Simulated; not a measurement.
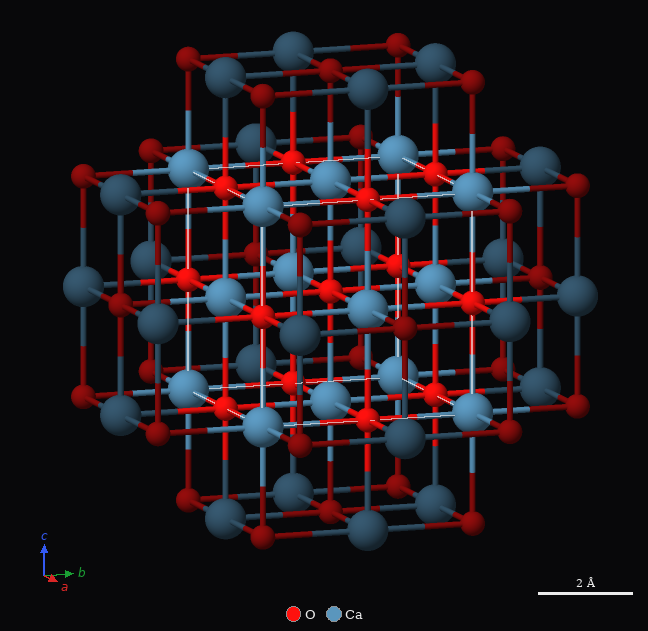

View slightly off an axis, drawn as a ball-and-stick model. The drawn cell (a repeat of the simulation cell) is outlined; an atom on or near a face, edge or corner is repeated at each equivalent position. Bonds that leave the box are completed with the atoms at their other ends, in fainter colours.

CaO, a = 4.795 Å, b = 4.795 Å, c = 4.795 Å, α = 90.00°, β = 90.00°, γ = 91.15°. Strictly the space group is Immm (No. 71, within 0.01 Å). It is a distorted form of a face-centred cubic structure, space group Fm-3m (No. 225) within 0.25 Å: rock salt (NaCl type). Starting structure: a structure type filled with these elements by a generator (whether the compound takes this form wasn't checked). The cell was then strained or its atoms displaced on purpose. It was run through an electronic-structure code as a DFT input.

This one geometry was computed with an electronic-structure code (DFT, plane waves, PAW) at three levels of theory: HSE06, PBE and r2SCAN. It was relaxed with r2SCAN and then strained.

Question: Which level gives the highest pressure at this volume, and what does that say about its equilibrium volume?

Answer: Highest: PBE (2.5 GPa), which points to the largest equilibrium volume. Lowest, with the smallest volume: HSE06 (0.2 GPa) and r2SCAN (0.0 GPa). Levels within 0.5 GPa of each other can't be told apart.

Question: How does the band gap change with the level of theory?

Answer: PBE: a gap of 3.62 eV, indirect; r2SCAN: a gap of 4.16 eV, indirect; HSE06: a gap of 5.27 eV, indirect.

Question: Collect the results in a table.

Answer:
| level | cutoff (eV) | k-mesh of the run's cell | gap (eV) | pressure (GPa) |
| --- | --- | --- | --- | --- |
| HSE06 | 420 | 6×6×6 | 5.27 | 0.2 |
| PBE | 420 | 10×10×10 | 3.62 | 2.5 |
| r2SCAN | 500 | 10×10×10 | 4.16 | 0.0 |

Gaps are taken on the k-mesh or band path of each run.

Wall-clock times with 2 atoms in the input: PBE single point, 2 s; r2SCAN single point, 4.3 s; HSE06 single point, 28 s. They ran on 2 threads (processor not recorded). Each time covers all that its run computed. The program was a development build.
